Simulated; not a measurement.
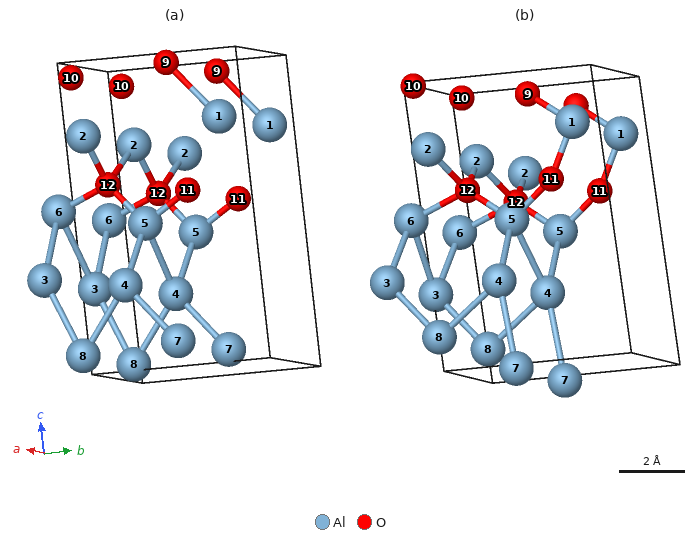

The structure of crystalline Al₂O (a generated structure, set up in P1) (coarse preliminary run) before (left) and after (right) a relaxation, at one scale.

The picture is a ball-and-stick view of the cell of the calculation, repeated 2 × 1 × 1 with one cell outlined, seen from a free direction.

Computed with an electronic-structure code, DFT PBE, scalar-relativistic, plane waves, PAW. (plane-wave cutoff 420 eV; k-point mesh 6 × 4 × 2; occupations gaussian; smearing width 0.1 eV; no spin polarisation; cell and atoms relaxed; force threshold 0.04 eV/Å; at most 70 steps)

Q: Summarise the run.

A: After 16 accepted moves (22 points after the start) the energy has fallen by 196 meV per atom. The largest force component goes from 0.91 to 0.026 eV/Å. The pressure goes from −0.99 to −0.04 GPa. The line search rejected the trial steps at points 12, 15, 17, 20 of the run, counted from 0. The SCF was repeated twice at an unchanged geometry on a basis and grid sized afresh for the cell, which shifted the energy by 0.7 meV per atom at most. The atom that moves furthest relative to the cell is Al7 (1.28 Å along [0 −3 −2]). By element the largest moves are Al 1.28 Å, O 0.62 Å. Cell: a 3.109 → 3.043 Å (−2.1 %), b 6.236 → 6.608 Å (+6.0 %), c 9.908 → 9.164 Å (−7.5 %), α 97.1° → 98.0°, β 93.6° → 90.0°, γ 91.7° → 90.2°. Volume −4.0 %. Among the contacts that change: Al3–Al7 2.785 → 3.716 Å, Al1–O11 2.657 → 1.883 Å, Al1–O9 2.357 → 1.852 Å, Al2–O12 2.301 → 1.963 Å. New near contacts form: Al1–O11 (2.66 → 1.88 Å). Near contacts open: Al3–Al7 (2.79 → 3.72 Å). Among the angles between lasting bonds that change: Al3–Al8–Al4 64.2° → 98.0°, Al1–O9–Al7 95.3° → 122.5°, Al5–O11–Al6 138.1° → 113.4°. The space group, which depends on the tolerance, stays P1 (No. 1).

Run time: the PBE cell relaxation behind this (12 atoms in its input) took 7.7 min of wall time on one thread of Arm Neoverse V1, with a peak memory of 0.44 GiB. Command: `dft run input.yaml --threads 1 --pin off --max-ram 2560MiB --backend cpu --events-out ev --progress --plain --runs-dir out`. The host was shared with other jobs. The program was a development build.
